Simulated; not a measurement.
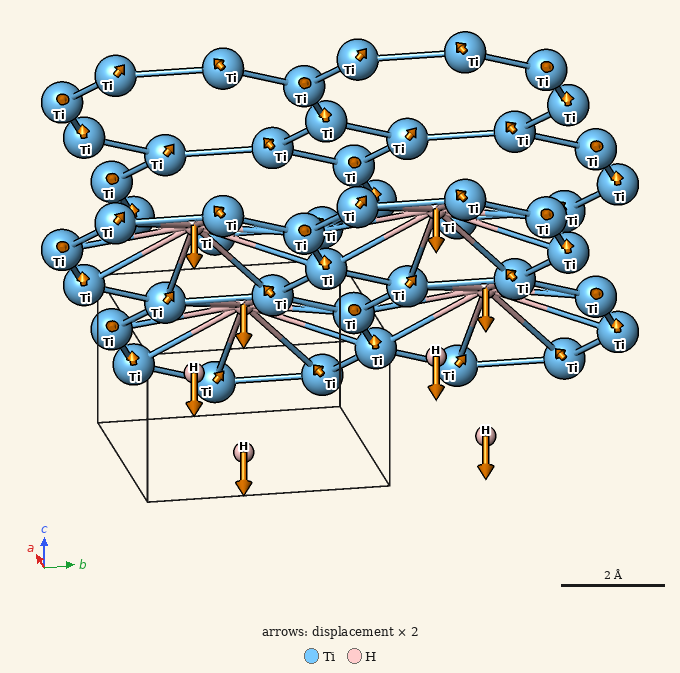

This is a relaxation of solid Ti4H (a generated structure, set up in P4mm) (coarse preliminary run). The starting structure is drawn; orange arrows show the displacements (the part carried along by the change of the cell is left out), magnified 2 times.

The picture is a ball-and-stick view of the cell of the calculation, repeated 2 × 2 × 2 with one cell outlined, seen from a free direction.

Computed with DFT PBE, scalar-relativistic, plane waves, PAW. Set-up: plane-wave cutoff 420 eV; k-point mesh 4 × 4 × 6; occupations gaussian; smearing width 0.1 eV; no spin polarisation; cell and atoms relaxed; force threshold 0.04 eV/Å; at most 70 steps.

What did the optimiser do to the structure, and how much energy did it gain?

Answer. Over 12 accepted moves (15 points after the start) the energy falls by 1178 meV per atom. The largest force component goes from 5.5 to 0.019 eV/Å. The pressure goes from 30.55 to 0.04 GPa. The line search rejected the trial step at point 7 of the run, counted from 0. At 2 points the geometry stayed and the basis and grid were re-selected for the new cell (energy shift of 38.0 meV per atom at most each time). The largest move relative to the cell is that of the H atom, 0.46 Å along −c. By element the largest moves are H 0.46 Å, Ti 0.15 Å. The volume changes by +36.5 %, with a = b 4.834 → 6.149 Å (+27.2 %), c 3.053 → 2.575 Å (−15.7 %). Near-neighbour distances that change, for instance: Ti–Ti 2.690 → 3.610 Å, Ti–Ti 1.902 → 2.553 Å, H–Ti 2.736 → 3.326 Å, Ti–Ti 3.053 → 2.575 Å. The space group, which depends on the tolerance, stays P4mm (No. 99).

Run time: the PBE cell relaxation behind this (5 atoms in its input) took 98 s (wall time) on one thread of Intel Xeon at 2.7 GHz, with a peak memory of 0.38 GiB. Launch command: `dft run input.yaml --threads 1 --pin off --max-ram 2560MiB --backend cpu --events-out ev --progress --plain --runs-dir out`. The host was shared, and the program was a development build.
